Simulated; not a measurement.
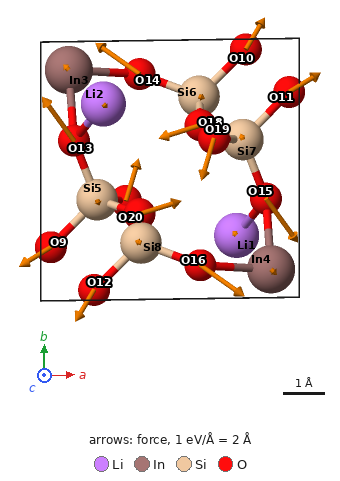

Starting geometry of a crystal of LiInSi2O6 (a generated structure, set up in C2/c) with the computed forces as orange arrows. A ball-and-stick model of the cell of the calculation, seen along the c axis.

Computed with DFT, PBE, plane-wave PAW, default files, scalar-relativistic. Settings: plane-wave cutoff 420 eV; k-point mesh 4 × 4 × 4; occupations fermi dirac; smearing width 0.02 eV; no spin polarisation; atoms relaxed in a fixed cell; force threshold 0.02 eV/Å; at most 60 steps.

**Is this structure relaxed? If not, where do the atoms go?**

It isn't relaxed: the largest force vector, on O atoms, is 0.74 eV/Å. The final displacements follow the starting forces only in part (cosine between the two patterns 0.57). The largest moves, 0.10 Å, are those of O atoms. Largest moves by element: O 0.10 Å, Si 0.03 Å, Li 0.01 Å. In stays in place. The lattice vectors keep their values. Some distances before and after: Li–O 1.925 → 1.898 Å, O–Si 1.618 → 1.640 Å, O–Si 1.578 → 1.595 Å, In–O 2.056 → 2.071 Å. Among the angles between lasting bonds that change: Si–O–Si 140.5° → 136.3°, In–O–Si 134.2° → 130.7°, O–In–O 101.3° → 103.7°. The space group stays C2/c (No. 15). The energy falls by 7.3 meV per atom in 6 geometry steps. Largest force component: 0.66 eV/Å at the start, 0.0078 eV/Å at the end. Cost: 51 s on 4 threads of Intel(R) Xeon(R) Platinum 8259CL CPU @ 2.50GHz (Skylake/Cascade Lake), on a shared host, peak memory 1 GiB.
